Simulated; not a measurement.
**In2SbAs: density, localisation and related maps**

Input

```
crystal:
  lattice:
    - [4.5241062, 0.0, 0.0]
    - [-2.2620531, 3.9179909, 0.0]
    - [0.0, 0.0, 7.4495101]
  atoms:
    - { symbol: In, position: [0.0, 0.0, 0.486703] }
    - { symbol: In, position: [0.6666667, 0.3333333, 0.015215] }
    - { symbol: Sb, position: [0.0, 0.0, 0.87307] }
    - { symbol: As, position: [0.6666667, 0.3333333, 0.376011] }
basis:
  ecutwfc: 420
kpoints:
  mp_grid: { grid: [12, 12, 6] }
hamiltonian:
  xc: pbe
scf:
  occupations: { method: gaussian, width: 0.1 }
output:
  forces: true
  stress: true
  eigenvalues: true
  write_density: true
  write_potential: true
  elf: true
  volumetric_format: npy
relax:
  adjacent_minimum: "off"
  f_tol: 0.01
  max_steps: 80
  cell: { stress_tol: 0.05 }
```

Run with:

```sh
dft run input.yaml --threads 1 --pin off --max-ram 3072MiB --backend cpu --events-out ev --progress --plain --runs-dir out
```

Below, planes, directions and counts refer to the conventional cell (a = 4.52 Å, b = 4.52 Å, c = 7.45 Å, α = 90.00°, β = 90.00°, γ = 120.00°).

The fields are those of the run's last geometry, not of the input's.

Space group P3m1; a structure generated by program, which may or may not match a known phase.

All numbers below come from DFT PBE, scalar-relativistic, plane waves, PAW.

Core electrons are frozen (PAW), and the valence fields are smoothed inside the atomic spheres.

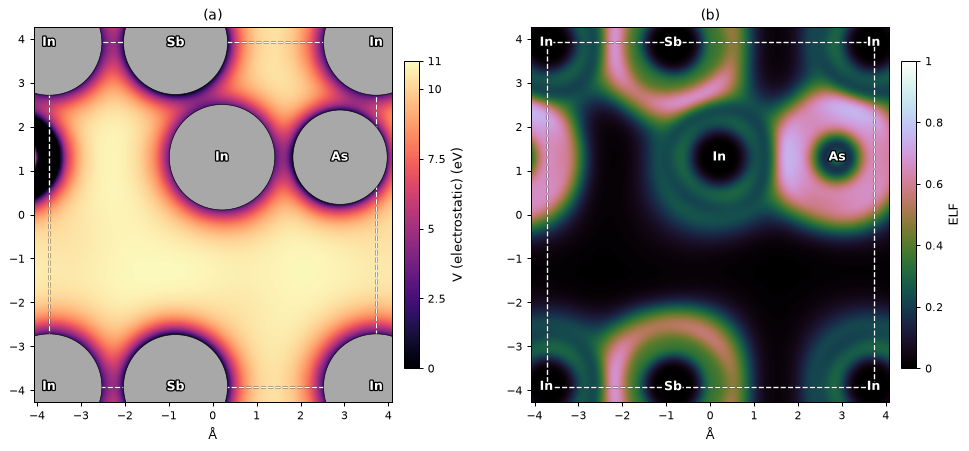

Figure 1. (a) electrostatic potential energy of an electron; (b) ELF on the (110) plane of the conventional cell. Grey discs cover the atomic cores in the potential map.

What do the fields say about this system?

The plane passes through In, Sb and As nuclei. In–As (2.69 Å): the ELF peaks at about 0.75 between the atoms. In–Sb (2.82 Å): the ELF peaks at about 0.65 between the atoms. In–As (2.74 Å): the ELF peaks at about 0.75 between the atoms. In–Sb (2.88 Å): the ELF peaks at about 0.70 between the atoms. Outside the cores the potential energy rises away from the atoms and is highest about 2.6 Å from the nearest atoms; its zero is arbitrary.

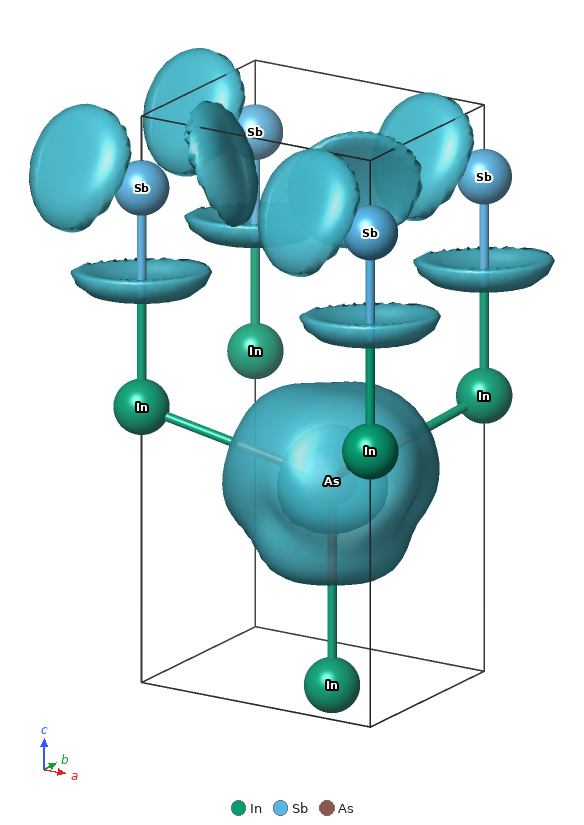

Figure 2. Isosurface of the ELF at 0.6 (cyan), seen slightly off an axis. Only the valence region is drawn (cores and ρ < 0.01 e/Å³ removed). Sticks mark near contacts.

Identify the bonds, lone pairs and shells in this picture.

At this value the surface marks out four regions between bonded In–Sb atoms and one region on As in which the atom's valence shell and bonds are merged, counted in one cell of 4 atoms. Any copies at cell faces, edges or corners count once.

Does the calculation give a band gap?

It has no gap at the Fermi level in this calculation.

Time and hardware: the PBE cell relaxation behind this (4 atoms in its input) took 2.3 min of wall time on one thread of Arm Neoverse V1, with a peak memory of 0.62 GiB. The host was shared, so the time is rough. The program was a development build.
